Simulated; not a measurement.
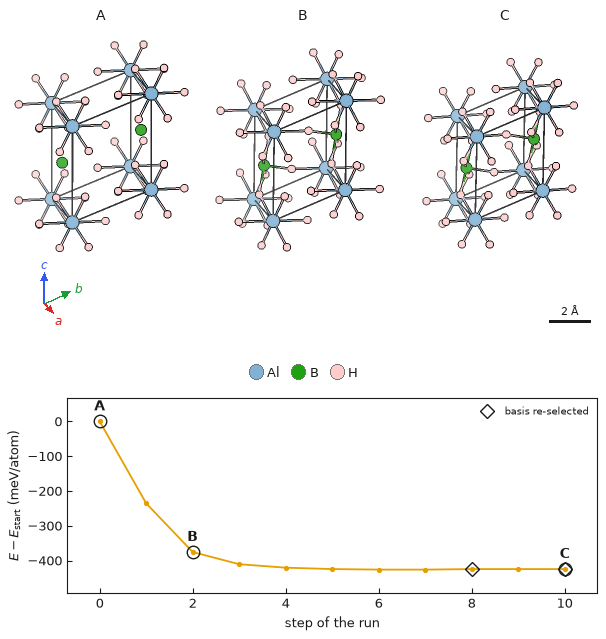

Frames of a relaxation of crystalline AlBH₆ (built on the CuSnF6-2 type type), marked on the history of the run. A ball-and-stick model of the cell of the calculation, seen slightly off an axis.

All numbers below come from DFT, PBEsol, plane waves, PAW. Set-up: plane-wave cutoff 420 eV; k-point mesh 6 × 6 × 6; occupations fermi dirac; smearing width 0.03 eV; no spin polarisation; cell and atoms relaxed; force threshold 0.01 eV/Å; at most 120 steps.

### What happens along the run?

The largest moves relative to the cell, 0.21 Å, are those of H atoms. Al and B stay in place. The volume changes by −37.0 %, with a 4.556 → 4.004 Å (−12.1 %), b 4.603 → 4.005 Å (−13.0 %), c 4.928 → 4.256 Å (−13.6 %), α 63.6° → 61.9°, β 89.8° → 90.0°, γ 61.8° → 60.0°. Among the contacts that change: B–H 1.828 → 1.405 Å, B–H 1.779 → 1.404 Å, Al–H 1.991 → 1.744 Å, Al–H 1.766 → 1.744 Å. New near contacts form, among them: B–H (1.78 → 1.40 Å), B–H (1.83 → 1.40 Å). The space group (tolerance 0.01 Å) goes from P-1 (No. 2) to R-3 (No. 148). After 8 accepted moves (10 points after the start) the energy has fallen by 424 meV per atom. The largest force component goes from 1.2 to 0.0013 eV/Å. Pressure: −16.86 GPa at the start and −0.02 GPa at the end. At 2 points the geometry stayed and the basis and grid were re-selected for the new cell (energy shift of 1.6 meV per atom at most each time). Energy changes below include the shifts from bases selected anew. From step 0 to 2: H atoms move most (0.23 Å), volume −21.2 %, energy −375 meV per atom. From step 2 to 10: H atoms move most (0.14 Å), volume −20.0 %, energy −49.0 meV per atom.

Cost: the PBEsol relaxation behind this (8 atoms in its input) needed 17 s (wall time) on 4 threads of Arm Neoverse V1, with a peak memory of 0.44 GiB. Command: `dft run input.yaml --threads 4 --pin off --max-ram 4608MiB --backend cpu --events-out ev --progress --plain --runs-dir out`. The host was shared, and the program was a development build.
